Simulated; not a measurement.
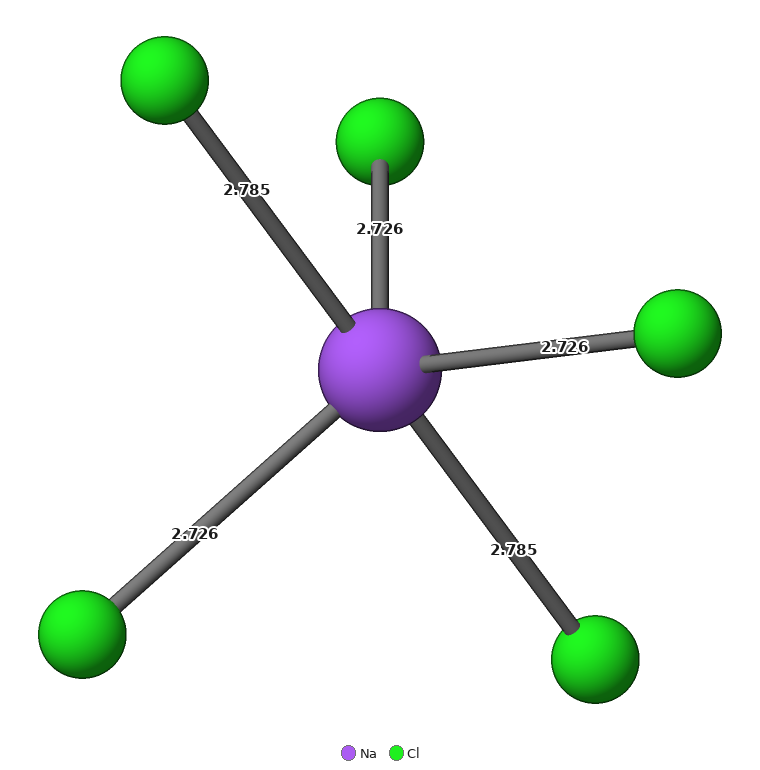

The surroundings of site Na1 (at 0.333, 0.667, 0.250) in NaCl in space group P6_3/mmc, with bond lengths in Å.

Source of the atomic positions: the input geometry of an electronic-structure calculation (not necessarily at equilibrium); the starting structure was generated, so it need not be a known form of this composition.

```yaml
crystal:
  lattice:
    - [4.72106, 0.00000, 0.00000]
    - [-2.36053, 4.08855, 0.00000]
    - [0.00000, 0.00000, 5.56977]
  atoms:
    - { symbol: Na, position: [0.33333, 0.66667, 0.25000] }
    - { symbol: Na, position: [0.66667, 0.33333, 0.75000] }
    - { symbol: Cl, position: [0.66667, 0.33333, 0.25000] }
    - { symbol: Cl, position: [0.33333, 0.66667, 0.75000] }
```

Bond valence s = exp((R0 − d)/b), R0 fitted to published crystal structures with b = 0.37 Å; R0 in Å: Na+–Cl 2.166.

Calculate the bond-valence sum of Na1 from the bonds drawn.

3 × 0.220 + 2 × 0.188 = 1.04 v.u., against a formal valence of 1: a close match.

And over the whole structure?

```tsv
site	x, y, z	formal valence	bond-valence sum	difference
Na1	0.333, 0.667, 0.250	+1	1.04	0.04
Cl1	0.667, 0.333, 0.250	−1	1.04	0.04
```

These sums include all anions within 5 Å. The global instability index (root mean square of the differences over all atoms) is 0.04 v.u.: little strain. The cell was not relaxed for this table, and a volume that is off by a few per cent shifts all sums together.

Run time: the HSE06 single point behind this (4 atoms in its input) took 9.8 s on 4 threads of Arm Neoverse V2. Command: `dft run input.yaml --threads 4 --pin off --max-ram 3686MiB --backend cpu --events-out ev --progress --plain --runs-dir out`. The host was shared, and the program was a development build.
